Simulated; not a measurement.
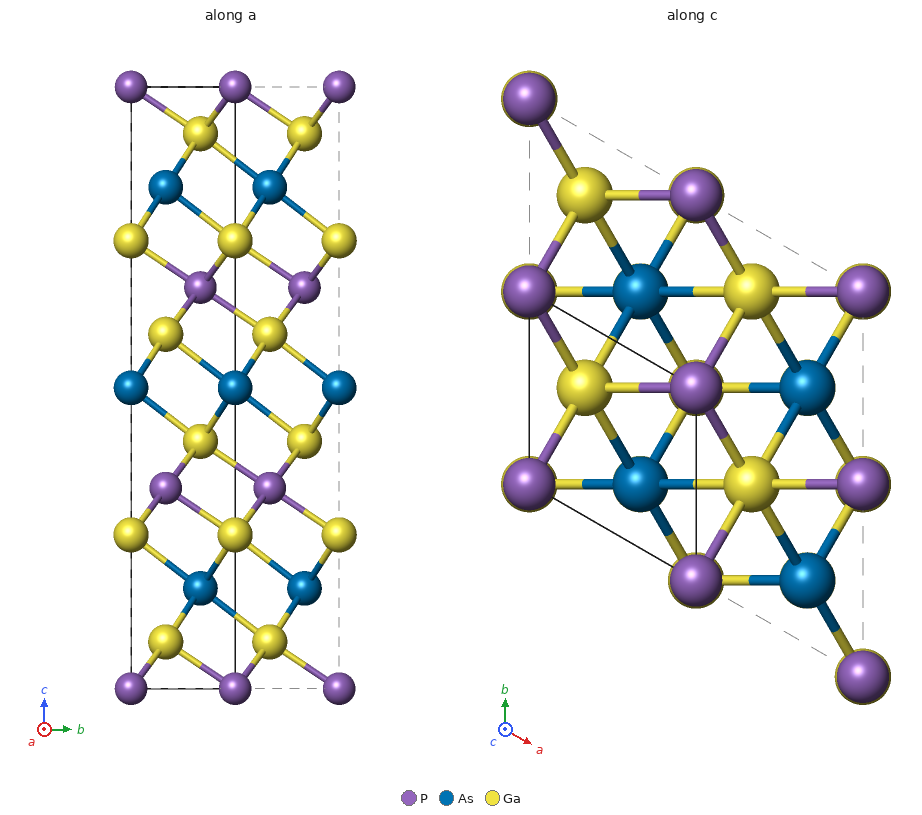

A ball-and-stick rendering, viewed along the a axis and along the c axis. 2×2×1 cells are drawn; the solid outline is the conventional unit cell.

Ga$_{2}$AsP, space group R-3m (No. 166), a = 3.67 Å, b = 3.67 Å, c = 18.37 Å, α = 90.00°, β = 90.00°, γ = 120.00°.

Method used: DFT, r2SCAN, plane waves, PAW. It ran with a basis cut at 500 eV, k-points about 0.25 Å⁻¹ apart, Fermi-Dirac smearing of 0.02 eV, no spin polarisation.

### How large a gap does the method give, if there is one?

No gap: in this calculation bands cross the Fermi level.

### Under what pressure is the structure?

The computed pressure is 0.0 GPa, close to zero.

The initial geometry was a structure type filled with these elements by a generator (whether the compound takes this form wasn't checked). Earlier steps of the study may have refined or changed the cell and positions. It was the input of a calculation with the program.

The r2SCAN single point behind this (4 atoms in its input) took 13 s (wall time) on 2 threads of Arm Neoverse V1, with a peak memory of 0.59 GiB. The host was shared, so the time is rough. The program was a development build.
